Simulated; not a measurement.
**C_N in AlN (P6_3mc): charge-transition levels and formation energies**

Wanted: the transition levels of a substitutional impurity in AlN (P6_3mc), from a cell of 72 host atoms with 1 N taken out and 1 C put in.

Main program and level: unnamed code; place-levels on r2SCAN runs: charge-transition levels and formation energies with image-charge correction and potential alignment at the atomic sites.

### Step 1. The structure

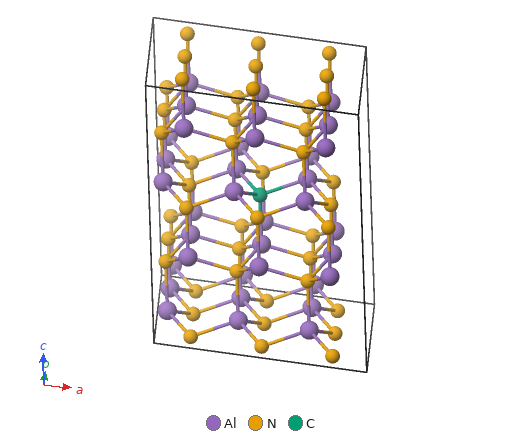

Start, viewed slightly off an axis; aluminium purple, nitrogen orange, carbon teal. Some periodic images of atoms are drawn too.

The cell holds 72 atoms: 36 Al, 35 N and 1 C. Its edges and angles: a = 9.320 Å, b = 9.320 Å, c = 9.957 Å, α = 90.0°, β = 90.0°, γ = 120.0°. It derives from AlN (space group P6_3mc). Nearest the centre at fractional (0.556, 0.444, 0.440): C35 at 0.00 Å, Al26 at 1.89 Å, Al58 at 1.89 Å, Al34 at 1.89 Å, Al33 at 1.90 Å, N32 at 3.07 Å, N28 at 3.07 Å, N64 at 3.07 Å.

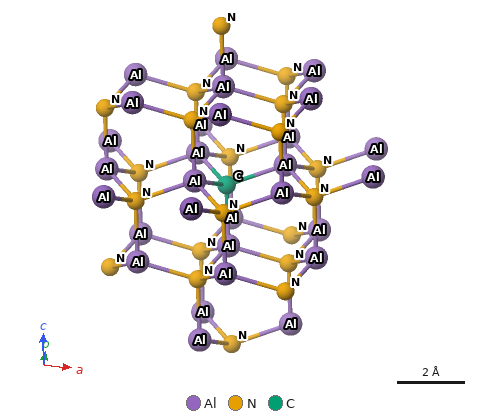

The atoms within 5 Å of the centre.

Structure file:

```xyz
72
Lattice="9.3201 0.0000 0.0000 -4.6600 8.0714 0.0000 0.0000 0.0000 9.9571" Properties=species:S:1:pos:R:3 pbc="T T T"
Al    1.5533    0.8968    2.4853
Al    0.0000    1.7937    4.9746
N     1.5533    0.8968    4.3851
N     0.0000    1.7937    1.8958
Al    1.5533    0.8968    7.4639
Al    0.0000    1.7937    9.9532
N     1.5533    0.8968    9.3637
N     0.0000    1.7937    6.8744
Al    0.0000    3.5873    2.4853
Al   -1.5533    4.4841    4.9746
N     0.0000    3.5873    4.3851
N    -1.5533    4.4841    1.8958
Al    0.0000    3.5873    7.4639
Al   -1.5533    4.4841    9.9532
N     0.0000    3.5873    9.3637
N    -1.5533    4.4841    6.8744
Al   -1.5533    6.2778    2.4853
Al   -3.1067    7.1746    4.9746
N    -1.5533    6.2778    4.3851
N    -3.1067    7.1746    1.8958
Al   -1.5533    6.2778    7.4639
Al   -3.1067    7.1746    9.9532
N    -1.5533    6.2778    9.3637
N    -3.1067    7.1746    6.8744
Al    4.6600    0.8968    2.4853
Al    3.1067    1.7937    4.9746
N     4.6600    0.8968    4.3851
N     3.1067    1.7937    1.8958
Al    4.6600    0.8968    7.4639
Al    3.1067    1.7937    9.9532
N     4.6600    0.8968    9.3637
N     3.1067    1.7937    6.8744
Al    3.1067    3.5873    2.4853
Al    1.5533    4.4841    4.9746
C     3.1067    3.5873    4.3851
N     1.5533    4.4841    1.8958
Al    3.1067    3.5873    7.4639
Al    1.5533    4.4841    9.9532
N     3.1067    3.5873    9.3637
N     1.5533    4.4841    6.8744
Al    1.5533    6.2778    2.4853
Al    0.0000    7.1746    4.9746
N     1.5533    6.2778    4.3851
N     0.0000    7.1746    1.8958
Al    1.5533    6.2778    7.4639
Al    0.0000    7.1746    9.9532
N     1.5533    6.2778    9.3637
N     0.0000    7.1746    6.8744
Al    7.7667    0.8968    2.4853
Al    6.2134    1.7937    4.9746
N     7.7667    0.8968    4.3851
N     6.2134    1.7937    1.8958
Al    7.7667    0.8968    7.4639
Al    6.2134    1.7937    9.9532
N     7.7667    0.8968    9.3637
N     6.2134    1.7937    6.8744
Al    6.2134    3.5873    2.4853
Al    4.6600    4.4841    4.9746
N     6.2134    3.5873    4.3851
N     4.6600    4.4841    1.8958
Al    6.2134    3.5873    7.4639
Al    4.6600    4.4841    9.9532
N     6.2134    3.5873    9.3637
N     4.6600    4.4841    6.8744
Al    4.6600    6.2778    2.4853
Al    3.1067    7.1746    4.9746
N     4.6600    6.2778    4.3851
N     3.1067    7.1746    1.8958
Al    4.6600    6.2778    7.4639
Al    3.1067    7.1746    9.9532
N     4.6600    6.2778    9.3637
N     3.1067    7.1746    6.8744
```

The host's dielectric constants go in as inputs: (4.48, 4.48, 4.71) for the electrons alone, (8.13, 8.13, 9.66) with the ions, from a response run on this crystal (DFPT, PBEsol) at that run's own cell.

The cell's shortest repeat is 9.3 Å.

### Step 2. What was run first

A transition level is the Fermi level at which two charge states cost the same, so each charge needs its own total energy, at its own relaxed structure.

Each atom starts 0.05 Å or so off its site in a random direction: a symmetric start keeps its symmetry, and would miss off-centre moves and Jahn–Teller distortions. Forces are taken at one point at (¼, ¼, ¼). The cell holds 1 electron more than the neutral one, with a uniform background that keeps it neutral on the whole.

The sampling was tested on the host first: at the k-points planned (1x1x1 shifted 0.25 0.25 0.25) its energy lies -0.014 eV an atom from the dense-mesh value, under the bound of 0.02 eV set for this test; that bounds the host's error, not the defect's.

One state's input; the others differ in charge, spin, start and seed, and in occupations where the table says so.

File qm1.relax/input.yaml:

```yaml
crystal:
  lattice:
    - [9.32008818, 9.0e-08, 0.0]
    - [-4.66004417, 8.07143309, 0.0]
    - [0.0, 0.0, 9.95712071]
  atoms:
    - { symbol: Al, position: [0.22222222, 0.11111111, 0.24960226] }
    - { symbol: Al, position: [0.11111111, 0.22222222, 0.49960226] }
    - { symbol: "N", position: [0.22222222, 0.11111111, 0.44039774] }
    - { symbol: "N", position: [0.11111111, 0.22222222, 0.19039774] }
    - { symbol: Al, position: [0.22222222, 0.11111111, 0.74960226] }
    - { symbol: Al, position: [0.11111111, 0.22222222, 0.99960226] }
    - { symbol: "N", position: [0.22222222, 0.11111111, 0.94039774] }
    - { symbol: "N", position: [0.11111111, 0.22222222, 0.69039774] }
    - { symbol: Al, position: [0.22222222, 0.44444444, 0.24960226] }
    - { symbol: Al, position: [0.11111111, 0.55555556, 0.49960226] }
    - { symbol: "N", position: [0.22222222, 0.44444444, 0.44039774] }
    - { symbol: "N", position: [0.11111111, 0.55555556, 0.19039774] }
    - { symbol: Al, position: [0.22222222, 0.44444444, 0.74960226] }
    - { symbol: Al, position: [0.11111111, 0.55555556, 0.99960226] }
    - { symbol: "N", position: [0.22222222, 0.44444444, 0.94039774] }
    - { symbol: "N", position: [0.11111111, 0.55555556, 0.69039774] }
    - { symbol: Al, position: [0.22222222, 0.77777778, 0.24960226] }
    - { symbol: Al, position: [0.11111111, 0.88888889, 0.49960226] }
    - { symbol: "N", position: [0.22222222, 0.77777778, 0.44039774] }
    - { symbol: "N", position: [0.11111111, 0.88888889, 0.19039774] }
    - { symbol: Al, position: [0.22222222, 0.77777778, 0.74960226] }
    - { symbol: Al, position: [0.11111111, 0.88888889, 0.99960226] }
    - { symbol: "N", position: [0.22222222, 0.77777778, 0.94039774] }
    - { symbol: "N", position: [0.11111111, 0.88888889, 0.69039774] }
    - { symbol: Al, position: [0.55555556, 0.11111111, 0.24960226] }
    - { symbol: Al, position: [0.44444444, 0.22222222, 0.49960226] }
    - { symbol: "N", position: [0.55555556, 0.11111111, 0.44039774] }
    - { symbol: "N", position: [0.44444444, 0.22222222, 0.19039774] }
    - { symbol: Al, position: [0.55555556, 0.11111111, 0.74960226] }
    - { symbol: Al, position: [0.44444444, 0.22222222, 0.99960226] }
    - { symbol: "N", position: [0.55555556, 0.11111111, 0.94039774] }
    - { symbol: "N", position: [0.44444444, 0.22222222, 0.69039774] }
    - { symbol: Al, position: [0.55555556, 0.44444444, 0.24960226] }
    - { symbol: Al, position: [0.44444444, 0.55555556, 0.49960226] }
    - { symbol: C, position: [0.55555556, 0.44444444, 0.44039774] }
    - { symbol: "N", position: [0.44444444, 0.55555556, 0.19039774] }
    - { symbol: Al, position: [0.55555556, 0.44444444, 0.74960226] }
    - { symbol: Al, position: [0.44444444, 0.55555556, 0.99960226] }
    - { symbol: "N", position: [0.55555556, 0.44444444, 0.94039774] }
    - { symbol: "N", position: [0.44444444, 0.55555556, 0.69039774] }
    - { symbol: Al, position: [0.55555556, 0.77777778, 0.24960226] }
    - { symbol: Al, position: [0.44444444, 0.88888889, 0.49960226] }
    - { symbol: "N", position: [0.55555556, 0.77777778, 0.44039774] }
    - { symbol: "N", position: [0.44444444, 0.88888889, 0.19039774] }
    - { symbol: Al, position: [0.55555556, 0.77777778, 0.74960226] }
    - { symbol: Al, position: [0.44444444, 0.88888889, 0.99960226] }
    - { symbol: "N", position: [0.55555556, 0.77777778, 0.94039774] }
    - { symbol: "N", position: [0.44444444, 0.88888889, 0.69039774] }
    - { symbol: Al, position: [0.88888889, 0.11111111, 0.24960226] }
    - { symbol: Al, position: [0.77777778, 0.22222222, 0.49960226] }
    - { symbol: "N", position: [0.88888889, 0.11111111, 0.44039774] }
    - { symbol: "N", position: [0.77777778, 0.22222222, 0.19039774] }
    - { symbol: Al, position: [0.88888889, 0.11111111, 0.74960226] }
    - { symbol: Al, position: [0.77777778, 0.22222222, 0.99960226] }
    - { symbol: "N", position: [0.88888889, 0.11111111, 0.94039774] }
    - { symbol: "N", position: [0.77777778, 0.22222222, 0.69039774] }
    - { symbol: Al, position: [0.88888889, 0.44444444, 0.24960226] }
    - { symbol: Al, position: [0.77777778, 0.55555556, 0.49960226] }
    - { symbol: "N", position: [0.88888889, 0.44444444, 0.44039774] }
    - { symbol: "N", position: [0.77777778, 0.55555556, 0.19039774] }
    - { symbol: Al, position: [0.88888889, 0.44444444, 0.74960226] }
    - { symbol: Al, position: [0.77777778, 0.55555556, 0.99960226] }
    - { symbol: "N", position: [0.88888889, 0.44444444, 0.94039774] }
    - { symbol: "N", position: [0.77777778, 0.55555556, 0.69039774] }
    - { symbol: Al, position: [0.88888889, 0.77777778, 0.24960226] }
    - { symbol: Al, position: [0.77777778, 0.88888889, 0.49960226] }
    - { symbol: "N", position: [0.88888889, 0.77777778, 0.44039774] }
    - { symbol: "N", position: [0.77777778, 0.88888889, 0.19039774] }
    - { symbol: Al, position: [0.88888889, 0.77777778, 0.74960226] }
    - { symbol: Al, position: [0.77777778, 0.88888889, 0.99960226] }
    - { symbol: "N", position: [0.88888889, 0.77777778, 0.94039774] }
    - { symbol: "N", position: [0.77777778, 0.88888889, 0.69039774] }
  host:
    repeats: [3, 3, 2]
    atoms:
      - { symbol: Al, position: [0.66666667, 0.33333333, 0.49920451] }
      - { symbol: Al, position: [0.33333333, 0.66666667, 0.99920451] }
      - { symbol: "N", position: [0.66666667, 0.33333333, 0.88079549] }
      - { symbol: "N", position: [0.33333333, 0.66666667, 0.38079549] }
total_charge: -1
basis:
  ecutwfc: 500
  xc_grid: 2
hamiltonian:
  xc: r2scan
kpoints:
  mp_grid: { grid: [1, 1, 1], shift: [0.25, 0.25, 0.25] }
scf:
  occupations: { method: fixed }
  max_iter: 100
output:
  forces: true
  charged_corrections:
    epsilon: [4.48, 4.48, 4.71]
    static_epsilon: [8.13, 8.13, 9.66]
    defect_position: [0.555556, 0.444444, 0.440398]
relax:
  f_tol: 0.02
  max_steps: 80
  random_displacement: { amplitude: 0.05, seed: 5746 }
checkpoint:
  write: "../qm1.relax.run"
  compress: false
  write_wavefunctions: true
  write_every: 100000
```

Command:

```sh
$ dft run input.yaml --threads 4 --pin off --max-ram 7536MiB --backend cpu --events-out ev --progress --plain --runs-dir out
```

The relaxed structure is kept and the sampling changed to a 2×2×2 shifted mesh.

The run of this state that the levels use, under r2SCAN:

File qm1.point/input.yaml:

```yaml
crystal:
  checkpoint: "../qm1.relax.run"
  host: checkpoint
total_charge: -1
basis:
  ecutwfc: 500
  xc_grid: 2
hamiltonian:
  xc: r2scan
kpoints:
  mp_grid: { grid: [2, 2, 2], shift: [0.5, 0.5, 0.5] }
scf:
  occupations: { method: fermi_dirac, width: 0.01 }
  max_iter: 100
output:
  forces: true
  eigenvalues: true
  charged_corrections:
    epsilon: [4.48, 4.48, 4.71]
    static_epsilon: [8.13, 8.13, 9.66]
    defect_position: [0.555556, 0.444444, 0.440398]
  eigenstates: { localisation: true }
  populations: true
  band_densities: [{ bands: [v1, v1] }, { bands: [c1, c1] }]
  write_density: true
  write_potential: true
  volumetric_format: npy
  elf: true
checkpoint:
  read: "../qm1.relax.run"
  write: "../qm1.point.run"
  compress: false
  write_wavefunctions: false
  write_every: 100000
```

Relaxations under r2SCAN at one point at (¼, ¼, ¼); times on 4 threads of Arm Neoverse V1, shared host:

| charge | moment (μB) | occupations | outcome | steps | largest displacement against the far atoms (Å) | time |
| --- | --- | --- | --- | --- | --- | --- |
| −1 | 0 | fixed | converged | 7 | 0.07 | 91 s |
| 0 | 1 | fixed | converged | 6 | 0.09 | 3.4 min |
| +1 | 0 | fixed | converged | 10 | 0.22 | 2.2 min |
| +1 | 2 | fixed | converged | 7 | 0.16 | 3.8 min |

Single points under r2SCAN at a 2×2×2 shifted mesh; times on 4 threads of Arm Neoverse V1, shared host:

| charge | moment (μB) | occupations | outcome | time |
| --- | --- | --- | --- | --- |
| −1 | 0 | fermi-dirac | converged | 76 s |
| 0 | 1 | fermi-dirac | converged | 3 min |
| +1 | 0 | fermi-dirac | converged | 79 s |
| +1 | 2 | fermi-dirac | converged | 3.3 min |

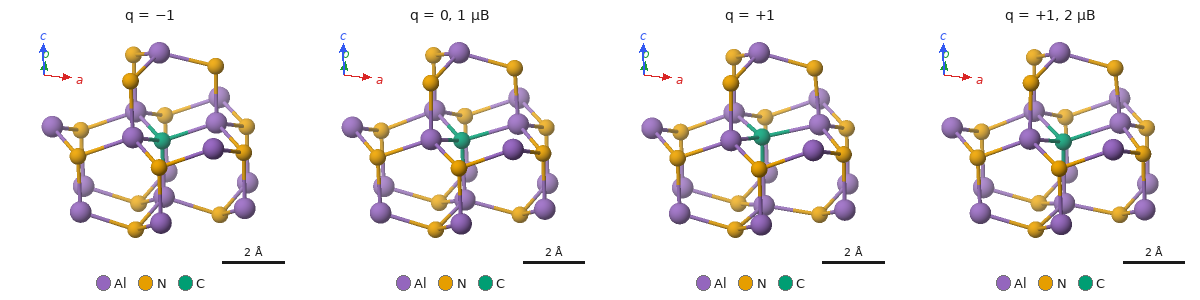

The structures near the centre after relaxation with r2SCAN, by charge.

Distances (Å) from C35 to the nearest atoms after relaxation with r2SCAN:

| charge | moment (μB) | 1. | 2. | 3. | 4. | 5. | 6. |
| --- | --- | --- | --- | --- | --- | --- | --- |
| −1 | 0 | Al 1.88 | Al 1.88 | Al 1.88 | Al 1.90 | Al 2.99 | N 3.09 |
| 0 | 1 | Al 1.92 | Al 1.94 | Al 1.94 | Al 2.00 | Al 3.00 | N 3.03 |
| +1 | 0 | Al 1.93 | Al 1.94 | Al 1.94 | Al 2.33 | Al 2.87 | N 2.91 |
| +1 | 2 | Al 1.97 | Al 1.98 | Al 2.06 | Al 2.11 | Al 3.03 | N 3.03 |

### Step 3. place-levels, r2SCAN

A charged cell interacts with its images and the background, and its potential has another zero than the host's. place-levels removes the first by a point-charge model, screened by the static dielectric constant since the ions have relaxed around the charge, and the second by comparing potentials at atoms far from the defect.

The host is a run of the defect-free crystal in the same cutoffs, grids and k-points, so that basis and sampling errors cancel in part in the differences. The host is run in a cell of 8 atoms on a matching mesh. Its band edges are searched through the zone by a band path, so the gap is smaller than, or equal to, that on the mesh. Chemical potentials are energies per atom of N (N2 molecule) and C (diamond), run with the same functional and cutoff. Carbon is taken as diamond, which semilocal functionals can put about 0.1 eV an atom over graphite.

File levels.point.yaml:

```yaml
host:
  run: host.point.run
states: [qm1.point.run, q0_M1.point.run, qp1.point.run, qp1_M2.point.run]
geometry_from:
  qm1.point.run: qm1.relax.run
  q0_M1.point.run: q0_M1.relax.run
  qp1.point.run: qp1.relax.run
  qp1_M2.point.run: qp1_M2.relax.run
  host.point.run: host.relax.run
chemical_potentials:
  "N":
    energy: -384.812052
    dataset: "<sha256 of the dataset>"
  C:
    energy: -251.555749
    dataset: <sha256 of the dataset>
epsilon: [4.48, 4.48, 4.71]
static_epsilon: [8.13, 8.13, 9.66]
vertical:
  - { from: qm1.point.run, to: qm1.point_neutral.run }
  - { from: qp1.point.run, to: qp1.point_neutral.run }
  - { from: qp1_M2.point.run, to: qp1_M2.point_neutral.run }
```

Command:

```sh
$ dft place-levels levels.point.yaml -- --threads 4 --pin off --max-ram 7536MiB
```

Numbers of over 12 decimals in the logs are rounded to 6 here.

Log:

```text
[... repeated set-up lines and file paths are left out, and long positions are rounded to six places ...]
(+1/0) 0.214 eV above the valence edge, 4.671 eV under the conduction edge
(0/-1) 1.217 eV above the valence edge, 3.668 eV under the conduction edge
formation energy of charge +1: +4.824 eV with the Fermi level at the valence edge
formation energy of charge 0: +5.038 eV with the Fermi level at the valence edge
formation energy of charge -1: +6.254 eV with the Fermi level at the valence edge
vertical -1 to 0: no energy, since no alignment is typed
  the change from vertical[0].from (qm1.point.run) to vertical[0].to (qm1.point_neutral.run): by its potential at epsilon [4.48, 4.48, 4.71] it stands at 0.544 0.455 0.449, with an rms radius of about 2.2 Å (0.7 0.7 1.9 Å across the planes of the cell's [...]
vertical +1 to 0: no energy, since no alignment is typed
  the change from vertical[1].from (qp1.point.run) to vertical[1].to (qp1.point_neutral.run): by its spins about the atoms it stands at 0.549 0.451 0.452, with an rms radius of about 2.4 Å (1.1 1.1 1.8 Å across the planes of the cell's vectors); [...]
vertical +1 to 0: no energy, since no alignment is typed
  the change from vertical[2].from (qp1_M2.point.run) to vertical[2].to (qp1_M2.point_neutral.run): by its potential at epsilon [4.48, 4.48, 4.71] it stands at 0.539 0.460 0.451, with an rms radius of about 1.3 Å (0.8 0.9 0.6 Å across the planes of the cell's [...]
  edges by r2scan, gap 4.885 eV; the host is sampled to repeats of 18.64 Å
  the defect's cells are sampled to repeats of 18.64 Å, like sampling
  charge +1: -33294.3199 eV with its correction of +0.238 eV, at epsilon [8.13, 8.13, 9.66], aligned at sites: -0.0246 eV, mean over 33 atomic sites at or beyond 4.66 Å from the host's site at [0.5554, 0.4446, 0.4403] by the defect at [0.5556, 0.4444, [...]
  charge 0: +0.000 eV for its dipole among its images, +0.000 omitted
  charge -1: -33279.0426 eV with its correction of +0.258 eV, at epsilon [8.13, 8.13, 9.66], aligned at sites: +0.0052 eV, mean over 33 atomic sites at or beyond 4.66 Å from the host's site at [0.5554, 0.4446, 0.4403] by the defect at [0.5556, 0.4444, [...]
  charge +1: states[2] (qp1.point.run) stands 0.446 eV higher, with a moment of 0.00 μB against 2.00
  of states[3] (qp1_M2.point.run): stability_check_not_made
  of states[1] (q0_M1.point.run): stability_check_not_made
  of states[0] (qm1.point.run): it parts from the run at its places by a charge that spreads by about 1.9 Å along one vector (1.7 Å or more is wide), by its potential at epsilon [4.48, 4.48, 4.71], taken for that of held ions (one typed too small widens it), [...]
  of states[2] (qp1.point.run): it parts from the run at its places by a charge that spreads by about 1.8 Å along one vector (1.7 Å or more is wide), by the spins about the atoms, where the cell does not tell a trapped carrier from a band state. [...]
  of vertical[0].from (qm1.point.run): it parts from the run at its places by a charge that spreads by about 1.9 Å along one vector (1.7 Å or more is wide), by its potential at epsilon [4.48, 4.48, 4.71], taken for that of held ions (one typed too small [...]
  of vertical[0].to (qm1.point_neutral.run): stability_check_not_made
  of vertical[1].from (qp1.point.run): it parts from the run at its places by a charge that spreads by about 1.8 Å along one vector (1.7 Å or more is wide), by the spins about the atoms, where the cell does not tell a trapped carrier from a band state. [...]
  of vertical[1].to (qp1.point_neutral.run): stability_check_not_made
  of vertical[2].from (qp1_M2.point.run): stability_check_not_made
  of vertical[2].to (qp1_M2.point_neutral.run): it set out from the moments of a save, which an earlier run chose (saved_moments_taken); stability_check_not_made
```

Elapsed: 0.55 s, on 4 threads of Arm Neoverse V1, shared host.

[end of part 1 of 2]

[Logs are printed without paths, hosts, clocks, repeated set-up lines and the standing remarks that a program may print on its own settings, such as how far it seeks lower states.]

[Hosts, paths, dates, database ids (printed as entryN), source tags and the programs' standing remarks are cut or masked in the printed files.]

[Where a table of states has a column of steps, it counts the stored structures, which are thinned; the runs took as many ionic steps or more.]

[A defect's name tells the site on which it was built; relaxed atoms can leave that site.]

[For some hosts the program warned that the k-mesh of the response run may be too coarse for force constants and the static dielectric constant; such warnings are not shown here.]
